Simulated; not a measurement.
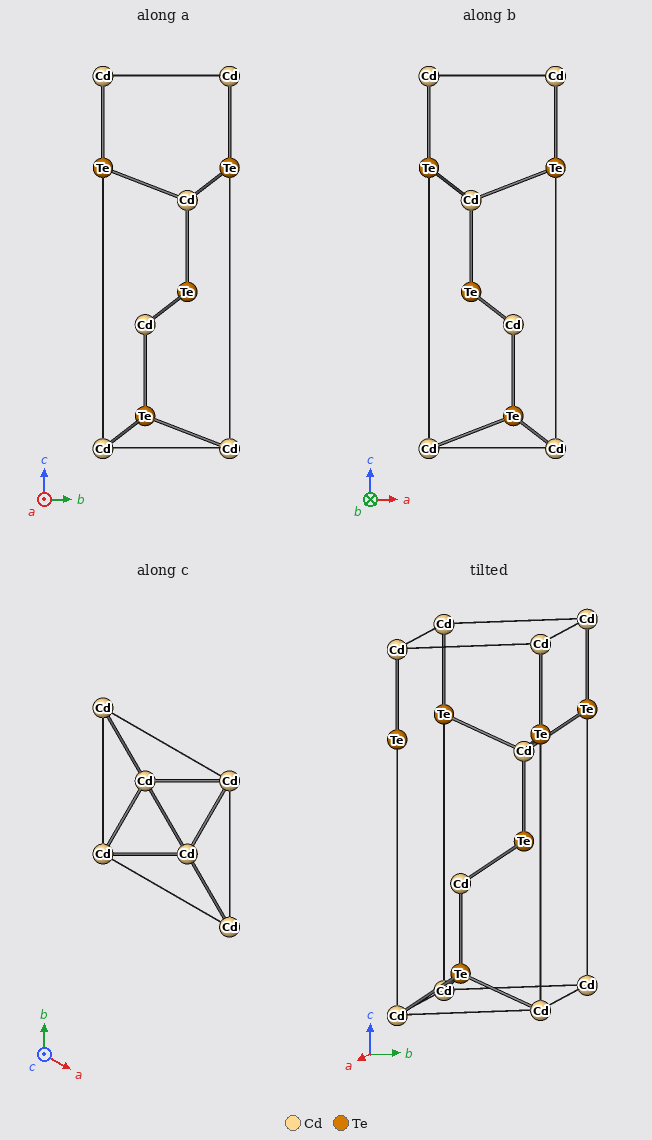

Ball-and-stick drawing of the structure, looking along the a axis, along the b axis, along the c axis and slightly off an axis. The parallelepiped is the conventional unit cell.

Lattice parameters: a = 4.6386 Å, b = 4.6386 Å, c = 11.8189 Å, α = 90.000°, β = 90.000°, γ = 120.000°.

Put the structure into a CIF with its space group and independent sites, with free fractional coordinates to two decimals.

```cif
data_structure
_symmetry_space_group_name_H-M 'R 3 m :H'
_symmetry_Int_Tables_number 160
_cell_length_a 4.6386
_cell_length_b 4.6386
_cell_length_c 11.8189
_cell_angle_alpha 90.000
_cell_angle_beta 90.000
_cell_angle_gamma 120.000
_cell_volume 220.23
loop_
_atom_site_label
_atom_site_type_symbol
_atom_site_symmetry_multiplicity
_atom_site_Wyckoff_symbol
_atom_site_fract_x
_atom_site_fract_y
_atom_site_fract_z
_atom_site_occupancy
Cd1 Cd 3 a 0.6667 0.3333 0.33 1
Te1 Te 3 a 0.6667 0.3333 0.09 1
```

Origin of the cell: a structure type filled with these elements by a generator (whether the compound takes this form wasn't checked). The cell was then strained or its atoms displaced on purpose. It was run through an electronic-structure code as a DFT input.

Timing: the r2SCAN single point behind this (2 atoms in its input) took 3.5 s of wall time on 4 threads (processor not recorded). The program was a development build.
